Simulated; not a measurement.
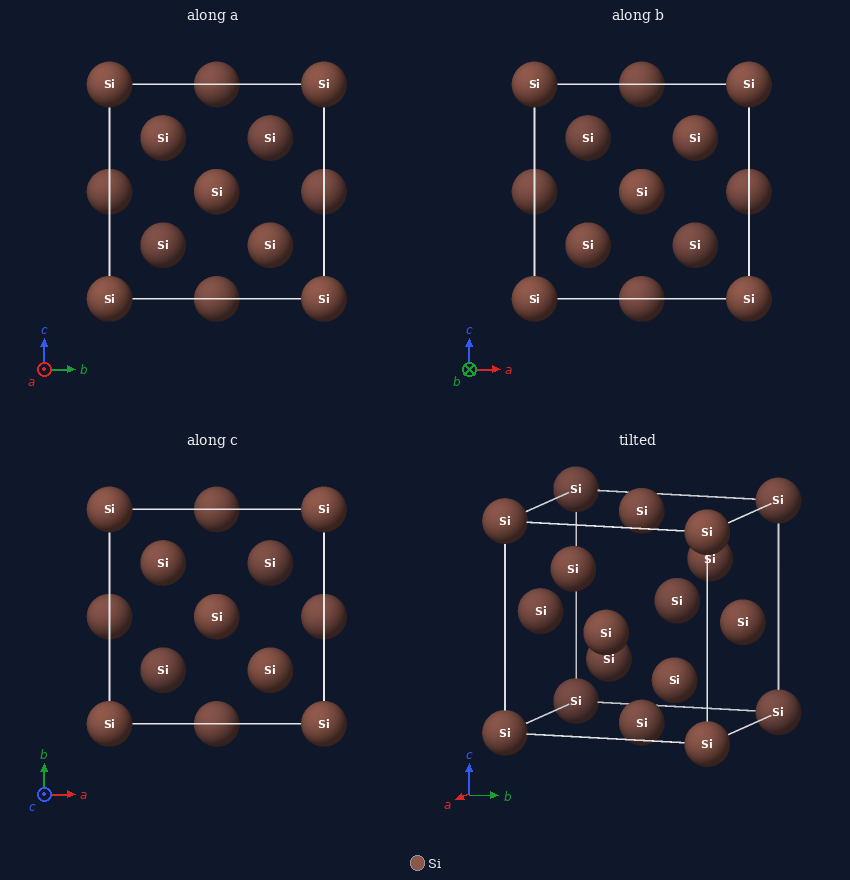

Spheres-only drawing of the structure, looking along the a axis, along the b axis, along the c axis and slightly off an axis. The conventional unit cell is drawn as a box.

Lattice parameters: a = 5.4442 Å, b = 5.4442 Å, c = 5.4442 Å, α = 90.000°, β = 90.000°, γ = 90.000°.

Record the structure as a CIF with its space group and independent sites.

```cif
data_structure
_symmetry_space_group_name_H-M 'F d -3 m :1'
_symmetry_Int_Tables_number 227
_cell_length_a 5.4442
_cell_length_b 5.4442
_cell_length_c 5.4442
_cell_angle_alpha 90.000
_cell_angle_beta 90.000
_cell_angle_gamma 90.000
_cell_volume 161.37
loop_
_atom_site_label
_atom_site_type_symbol
_atom_site_symmetry_multiplicity
_atom_site_Wyckoff_symbol
_atom_site_fract_x
_atom_site_fract_y
_atom_site_fract_z
_atom_site_occupancy
Si1 Si 8 a 0.0000 0.5000 0.5000 1
```

The structure comes from a structure type filled with this element by a generator (whether the element takes this form wasn't checked). Earlier steps of the study may have refined or changed the cell and positions. A calculation with the program used it as input.

The PBE band structure behind this (2 atoms in its input) took 0.88 s (wall time) on 2 threads of Arm Neoverse V1, with a peak memory of 0.27 GiB. Launch command: `dft run input.yaml --threads 2 --pin off --max-ram 2211MiB --backend cpu --events-out ev --progress --plain --runs-dir out`. The host was shared, so the time is rough. The program was a development build.
